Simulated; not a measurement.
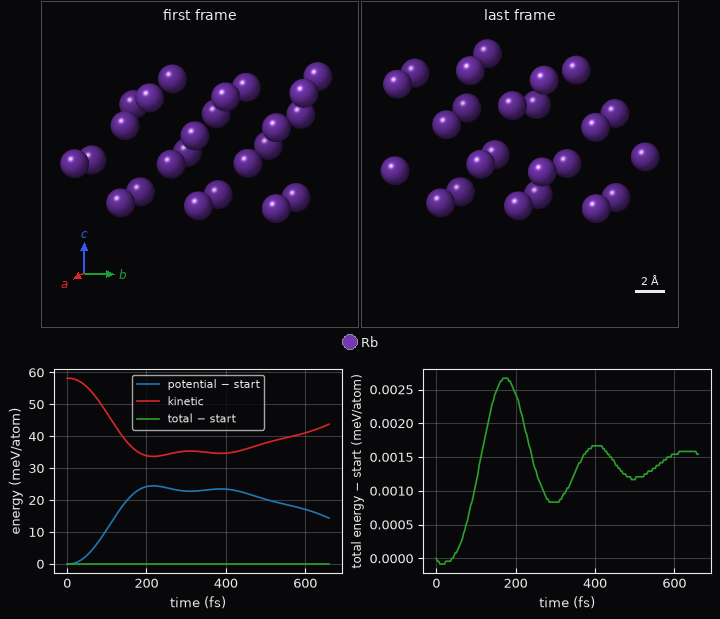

Molecular dynamics of a slab of Rb(100) (24 atoms in the cell), 660 fs long. It starts from the last geometry of an earlier run, with fresh velocities. The picture is a spheres-only view of the simulation cell, with the vacuum cut short, seen slightly off an axis.

These are results of DFT PBE-D3(BJ), scalar-relativistic, plane waves, PAW, not measurements. Settings: plane-wave cutoff 420 eV; k-point mesh 2 × 1 × 1; Fermi-Dirac smearing 0.1 eV; low-accuracy preset; 6 atoms held fixed; constant energy (NVE); velocities drawn for 600 K; time step 3 fs.

Is this trajectory numerically sound?

Answer. The total energy stays between −8.3e−05 and 0.0027 meV per atom of its start. A straight-line fit has a slope that amounts to +0.00058 meV per atom over 660 fs (under 0.1 % of the mean kinetic energy), its mean offset in the second half is under 0.1 %, and the ripple about the line is under 0.1 % of the kinetic energy's fluctuation. With a drift under 2 % and a ripple under 7 %, the integration is accurate. The mean temperature in the second half is 392 K (standard deviation 29 K). The potential energy still changes at the end, so equilibrium isn't shown. The potential energy in the second half lies on average 20.2 meV per atom above the first frame.

Limits of the set-up: the program's low-accuracy preset was used.

Cost: 30 min on 4 threads of Intel(R) Xeon(R) CPU @ 2.80GHz (Skylake/Cascade Lake), on a shared host, peak memory 5.7 GiB.
